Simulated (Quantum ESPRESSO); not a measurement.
# ScCl3 (Cmmm) in Quantum ESPRESSO: reference runs

Aim: a first look at ScCl3 with PBE, on the cell as given.

Everything below comes from runs of Quantum ESPRESSO 7.5. Logs are shortened: lines on timing, memory, paths and dates and some standing lists are left out, and cuts for length are marked.

### 1 The crystal as given

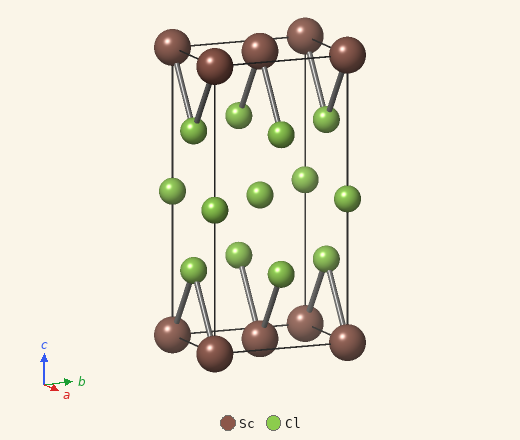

The structure, seen slightly off an axis (scandium brown, chlorine green).

The cell was built by a generator and needn't be a form met in nature.

### 2 Single point, PBE

File pw.in:

```
&CONTROL
  calculation = 'scf'
  prefix = 'pwscf'
  outdir = './tmp'
  pseudo_dir = './pseudo'
  tprnfor = .true.
  tstress = .true.
  disk_io = 'low'
/
&SYSTEM
  ibrav = 0
  nat = 4
  ntyp = 2
  ecutwfc = 60
  ecutrho = 440
  nbnd = 24
  occupations = 'smearing'
  smearing = 'fd'
  degauss = 0.00367493
/
&ELECTRONS
  conv_thr = 8d-10
  electron_maxstep = 120
  mixing_beta = 0.5
/
ATOMIC_SPECIES
Sc    44.9559 Sc_ONCV_PBE-1.0.oncvpsp.upf
Cl    35.4500 cl_pbe_v1.4.uspp.F.UPF
CELL_PARAMETERS angstrom
   1.9034173500   -2.6010563500    0.0000000000
   1.9034173500    2.6010563500    0.0000000000
   0.0000000000    0.0000000000   10.5396510700
ATOMIC_POSITIONS crystal
Sc     0.0000000000    0.0000000000    0.0000000000
Cl     0.5000000000    0.5000000000    0.7427139900
Cl     0.0000000000    0.0000000000    0.5000000000
Cl     0.5000000000    0.5000000000    0.2572860100
K_POINTS automatic
9 9 3 0 0 0
```

File pp_density.in:

```
&INPUTPP
  prefix = 'pwscf'
  outdir = './tmp'
  filplot = 'density.dat'
  plot_num = 0
/
&PLOT
  nfile = 1
  filepp(1) = 'density.dat'
  iflag = 3
  output_format = 6
  fileout = 'density.cube'
/
```

File pp_potential.in:

```
&INPUTPP
  prefix = 'pwscf'
  outdir = './tmp'
  filplot = 'potential.dat'
  plot_num = 11
/
&PLOT
  nfile = 1
  filepp(1) = 'potential.dat'
  iflag = 3
  output_format = 6
  fileout = 'potential.cube'
/
```

Potentials or basis: SSSP 1.3 efficiency PBE.

Run with:

```bash
OMP_NUM_THREADS=1 pw.x -in pw.in > pw.out
OMP_NUM_THREADS=1 pp.x -in pp_density.in > pp_density.out
OMP_NUM_THREADS=1 pp.x -in pp_potential.in > pp_potential.out
```

pw.out:

```text
This program is part of the open-source Quantum ESPRESSO suite
     for quantum simulation of materials; please cite
         "P. Giannozzi et al., J. Phys.:Condens. Matter 21 395502 (2009);
         "P. Giannozzi et al., J. Phys.:Condens. Matter 29 465901 (2017);
         "P. Giannozzi et al., J. Chem. Phys. 152 154105 (2020);
     in publications or presentations arising from this work. More details at

     Message from routine setup:
     using ibrav=0 with symmetry is DISCOURAGED, use correct ibrav instead

     G-vector sticks info
     --------------------
     sticks:   dense  smooth     PW     G-vecs:    dense   smooth      PW
     Sum        1241     673    209               109765    44167    7391

     Using Slab Decomposition

     bravais-lattice index     =            0
     lattice parameter (alat)  =       6.0908  a.u.
     unit-cell volume          =     704.2658 (a.u.)^3
     number of atoms/cell      =            4
     number of atomic types    =            2
     number of electrons       =        32.00
     number of Kohn-Sham states=           24
     kinetic-energy cutoff     =      60.0000  Ry
     charge density cutoff     =     440.0000  Ry
     scf convergence threshold =      8.0E-10
     mixing beta               =       0.5000
     number of iterations used =            8  plain     mixing
     Exchange-correlation=  SLA  PW   PBX  PBC
                           (   1   4   3   4   0   0   0)

     celldm(1)=   6.090811  celldm(2)=   0.000000  celldm(3)=   0.000000
     celldm(4)=   0.000000  celldm(5)=   0.000000  celldm(6)=   0.000000

     crystal axes: (cart. coord. in units of alat)
               a(1) = (   0.590551  -0.807000   0.000000 )
               a(2) = (   0.590551   0.807000   0.000000 )
               a(3) = (   0.000000   0.000000   3.270017 )

     reciprocal axes: (cart. coord. in units 2 pi/alat)
               b(1) = (  0.846666 -0.619579  0.000000 )
               b(2) = (  0.846666  0.619579 -0.000000 )
               b(3) = ( -0.000000  0.000000  0.305809 )

     PseudoPot. # 1 for Sc read from file:
     Sc_ONCV_PBE-1.0.oncvpsp.upf
     Pseudo is Norm-conserving, Zval = 11.0
     Generated using ONCVPSP code by D. R. Hamann
     Using radial grid of 1662 points,  6 beta functions with:
                l(1) =   0
                l(2) =   0
                l(3) =   1
                l(4) =   1
                l(5) =   2
                l(6) =   2

     PseudoPot. # 2 for Cl read from file:
     cl_pbe_v1.4.uspp.F.UPF
     Pseudo is Ultrasoft + core correction, Zval =  7.0
     Generated by new atomic code, or converted to UPF format
     Using radial grid of  909 points,  6 beta functions with:
                l(1) =   0
                l(2) =   0
                l(3) =   1
                l(4) =   1
                l(5) =   2
                l(6) =   2
     Q(r) pseudized with  8 coefficients,  rinner =    1.300   1.300   1.300
                                                       1.300   1.300

     atomic species   valence    mass     pseudopotential
     Sc               11.00    44.95590     Sc( 1.00)
     Cl                7.00    35.45000     Cl( 1.00)

      8 Sym. Ops., with inversion, found

   Cartesian axes

     site n.     atom                  positions (alat units)
         1        Sc     tau(   1) = (   0.0000000   0.0000000   0.0000000  )
         2        Cl     tau(   2) = (   0.5905515   0.0000000   2.4286872  )
         3        Cl     tau(   3) = (   0.0000000   0.0000000   1.6350084  )
         4        Cl     tau(   4) = (   0.5905515   0.0000000   0.8413296  )

     number of k points=    50  Fermi-Dirac smearing, width (Ry)=  0.0037
                       cart. coord. in units 2pi/alat
        k(    1) = (   0.0000000   0.0000000   0.0000000), wk =   0.0082305
        k(    2) = (   0.0000000   0.0000000   0.1019363), wk =   0.0164609
        k(    3) = (   0.0940740   0.0688421   0.0000000), wk =   0.0329218
        k(    4) = (   0.0940740   0.0688421   0.1019363), wk =   0.0658436
        k(    5) = (   0.1881480   0.1376842   0.0000000), wk =   0.0329218
        k(    6) = (   0.1881480   0.1376842   0.1019363), wk =   0.0658436
[... 42 lines left out ...]
        k(   49) = (   0.0000000  -0.5507366   0.0000000), wk =   0.0164609
        k(   50) = (   0.0000000  -0.5507366   0.1019363), wk =   0.0329218

     Dense  grid:   109765 G-vectors     FFT dimensions: (  45,  45, 135)

     Smooth grid:    44167 G-vectors     FFT dimensions: (  32,  32, 100)

     Initial potential from superposition of free atoms

     starting charge      31.9973, renormalised to      32.0000

     negative rho (up, down):  4.584E-02 0.000E+00
     Starting wfcs are   22 randomized atomic wfcs +    2 random wfcs

     Self-consistent Calculation

     iteration #  1     ecut=    60.00 Ry     beta= 0.50
     Davidson diagonalization with overlap
     ethr =  1.00E-02,  avg # of iterations =  4.0

     negative rho (up, down):  4.703E-02 0.000E+00

     total energy              =    -189.91346394 Ry
     estimated scf accuracy    <       2.72545565 Ry

     iteration #  2     ecut=    60.00 Ry     beta= 0.50
     Davidson diagonalization with overlap
     ethr =  8.52E-03,  avg # of iterations =  4.5

     negative rho (up, down):  4.608E-02 0.000E+00

     total energy              =    -187.20171225 Ry
     estimated scf accuracy    <     162.42025843 Ry
[... 109 lines left out ...]
     iteration # 15     ecut=    60.00 Ry     beta= 0.50
     Davidson diagonalization with overlap
     ethr =  3.13E-10,  avg # of iterations =  1.0

     negative rho (up, down):  4.557E-02 0.000E+00

     total energy              =    -191.71423275 Ry
     estimated scf accuracy    <          5.1E-09 Ry

     iteration # 16     ecut=    60.00 Ry     beta= 0.50
     Davidson diagonalization with overlap
     ethr =  1.59E-11,  avg # of iterations =  2.3

     negative rho (up, down):  4.557E-02 0.000E+00

     End of self-consistent calculation

          k = 0.0000 0.0000 0.0000 (  5561 PWs)   bands (ev):

   -47.3064 -25.8708 -25.7473 -25.6819 -10.9397 -10.6977 -10.0334  -0.5712
     0.0296   2.2037   2.7711   2.7750   2.9396   3.4354   3.5077   3.5342
     3.6451   3.8237   5.2961   5.4981   5.5435   5.6393   8.6184  12.2843

          k = 0.0000 0.0000 0.1019 (  5545 PWs)   bands (ev):

   -47.3064 -25.8708 -25.7473 -25.6819 -10.9307 -10.7117 -10.0280  -0.7640
     0.5028   1.6067   2.7372   3.0007   3.0489   3.4354   3.5084   3.5333
     3.6156   3.8238   5.3069   5.5057   5.6393   5.6830   8.4074  12.3683

          k = 0.0941 0.0688 0.0000 (  5539 PWs)   bands (ev):

   -47.3036 -25.8679 -25.7620 -25.6946 -10.8639 -10.6369  -9.9907  -0.4209
     0.1194   2.2335   2.3412   2.5662   3.0661   3.2362   3.3638   3.3896
     3.5423   3.7315   5.2866   5.4030   5.5776   5.6337   8.8522  12.6617
[... 187 lines left out ...]
          k =-0.0941-0.3442 0.0000 (  5518 PWs)   bands (ev):

   -47.2811 -25.8700 -25.8453 -25.7913 -10.3298 -10.1725  -9.6170   0.4681
     0.7800   1.1118   1.1832   1.7051   2.3077   2.4674   2.9183   3.0845
     3.4427   3.9576   4.6983   5.1675   5.1830   5.7330  10.3500  11.8539

          k =-0.0941-0.3442 0.1019 (  5531 PWs)   bands (ev):

   -47.2811 -25.8700 -25.8453 -25.7913 -10.3248 -10.1795  -9.6149   0.4095
     0.8739   1.0422   1.2017   1.7795   2.3445   2.4823   2.8048   2.9412
     3.5710   3.9946   4.6781   5.1609   5.1809   5.7470  10.3322  11.8276

          k = 0.0000-0.2754 0.0000 (  5534 PWs)   bands (ev):

   -47.2886 -25.8530 -25.7977 -25.7942 -10.5397 -10.3447  -9.7417   0.2036
     0.5231   1.8282   1.8963   2.1291   2.3231   2.5591   3.0811   3.0974
     3.1617   4.3738   4.4264   4.9512   5.2239   5.6745   9.9609  13.0804

          k = 0.0000-0.2754 0.1019 (  5532 PWs)   bands (ev):

   -47.2886 -25.8530 -25.7977 -25.7942 -10.5331 -10.3544  -9.7384   0.0221
     0.8613   1.6545   1.9469   2.0945   2.3797   2.5797   2.7511   3.0697
     3.4149   4.3713   4.4405   4.9336   5.2346   5.7308   9.8783  13.1255

          k = 0.5644 0.0000 0.0000 (  5529 PWs)   bands (ev):

   -47.2723 -25.8807 -25.8678 -25.8358  -9.9286  -9.9185  -9.5341   0.7259
     0.7604   0.7975   0.9997   1.0623   1.4817   1.7800   2.2826   2.9719
     3.9189   4.2512   4.4667   4.9563   5.3082   7.5410   9.3543  10.7188

          k = 0.5644 0.0000 0.1019 (  5519 PWs)   bands (ev):

   -47.2723 -25.8807 -25.8678 -25.8358  -9.9287  -9.9184  -9.5341   0.7519
     0.7533   0.7854   1.0110   1.1228   1.3223   1.7749   2.4505   2.9372
     3.8413   4.2414   4.4794   4.9627   5.3192   7.5757   9.3311  10.6632

          k = 0.6585 0.0688 0.0000 (  5496 PWs)   bands (ev):
[... 35 lines left out ...]
          k = 0.7526 0.0000 0.0000 (  5482 PWs)   bands (ev):

   -47.2643 -25.9409 -25.8693 -25.8286  -9.8734  -9.7800  -9.3093   0.1504
     0.3977   1.0867   1.2815   1.3146   1.4295   1.6731   2.3564   3.0907
     3.3626   4.1160   4.8985   5.3974   5.4511   7.2157   9.8623  10.6990

          k = 0.7526 0.0000 0.1019 (  5476 PWs)   bands (ev):

   -47.2643 -25.9409 -25.8693 -25.8286  -9.8694  -9.7850  -9.3083   0.1283
     0.4355   1.0851   1.2596   1.2759   1.4613   1.6845   2.4371   2.8618
     3.5270   4.1371   4.8789   5.4003   5.4380   7.1989   9.8391  10.7702

          k = 0.0000-0.5507 0.0000 (  5478 PWs)   bands (ev):

   -47.2646 -25.9414 -25.8647 -25.8290  -9.9124  -9.7978  -9.3028   0.1603
     0.3940   1.0826   1.3761   1.4351   1.4367   1.6433   2.4947   3.1443
     3.2732   4.1241   4.8789   5.3132   6.0078   6.1998  10.4777  10.9099

          k = 0.0000-0.5507 0.1019 (  5491 PWs)   bands (ev):

   -47.2646 -25.9414 -25.8647 -25.8290  -9.9076  -9.8040  -9.3013   0.1395
     0.4285   1.0283   1.2185   1.3942   1.7122   1.7539   2.4575   2.7805
     3.5003   4.1398   4.8936   5.3317   5.9988   6.1996  10.5447  10.7810

     the Fermi energy is     3.3642 ev

!    total energy              =    -191.71423275 Ry
     estimated scf accuracy    <          6.6E-11 Ry
     smearing contrib. (-TS)   =      -0.00420561 Ry
     internal energy E=F+TS    =    -191.71002714 Ry

     The total energy is F=E-TS. E is the sum of the following terms:
     one-electron contribution =     -57.46350340 Ry
     hartree contribution      =      37.63706120 Ry
     xc contribution           =     -39.68182761 Ry
     ewald contribution        =    -132.20175732 Ry

     convergence has been achieved in  16 iterations

     negative rho (up, down):  4.557E-02 0.000E+00

     Forces acting on atoms (cartesian axes, Ry/au):

     atom    1 type  1   force =     0.00000000    0.00000000    0.00000000
     atom    2 type  2   force =     0.00000000    0.00000000    0.09263792
     atom    3 type  2   force =     0.00000000    0.00000000    0.00000000
     atom    4 type  2   force =     0.00000000    0.00000000   -0.09263792

     Total force =     0.131010     Total SCF correction =     0.000011

     Computing stress (Cartesian axis) and pressure

     negative rho (up, down):  4.557E-02 0.000E+00
          total   stress  (Ry/bohr**3)                   (kbar)     P=      -59.93
  -0.00021407   0.00000000   0.00000000          -31.49        0.00        0.00
  -0.00000000   0.00011659   0.00000000           -0.00       17.15        0.00
   0.00000000   0.00000000  -0.00112472            0.00        0.00     -165.45

=------------------------------------------------------------------------------=
   JOB DONE.
=------------------------------------------------------------------------------=
```

Wall time 3.2 min (1 thread of Intel Xeon Platinum 8175M at 2.50GHz (Skylake/Cascade Lake), shared host); peak memory 0.52 GiB.

Results:

```yaml
Free_energy: -2608.4050 eV
Pressure: -6.0 GPa
Largest_force: 2.382 eV/Å
Band_gap_on_the_k_mesh: none (metal or under the smearing width)
```

Forces on the atoms (eV/Å):
```
Sc   0.000  0.000  0.000
Cl   0.000  0.000  2.382
Cl   0.000  0.000  0.000
Cl   0.000  0.000 -2.382
```

Stress tensor (GPa, compression positive):
```
 -3.15   0.00   0.00
  0.00   1.72   0.00
  0.00   0.00 -16.55
```

Levels at points of the mesh, in eV from the Fermi level:
| k point | band 12 | band 13 | band 14 | band 15 | band 16 | band 17 | band 18 | band 19 | band 20 | band 21 |
| --- | --- | --- | --- | --- | --- | --- | --- | --- | --- | --- |
| (0.00, 0.00, 0.00) | -0.59 | -0.42 | 0.07 | 0.14 | 0.17 | 0.28 | 0.46 | 1.93 | 2.13 | 2.18 |

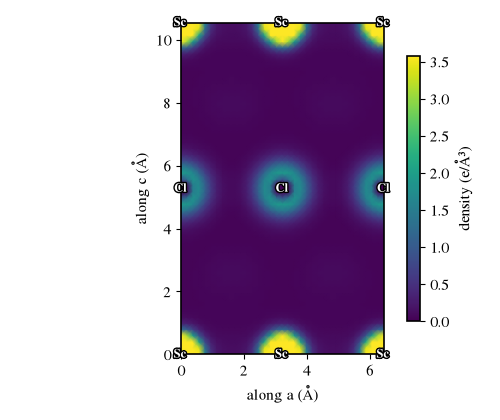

Electron density as the program wrote it (valence pseudo-density) in the ac plane at y = 0.000 (fractional), which holds Sc and Cl.

Caveat: forces of over 1 eV/Å show positions far from the minimum, so gaps and moduli don't describe the material at rest.
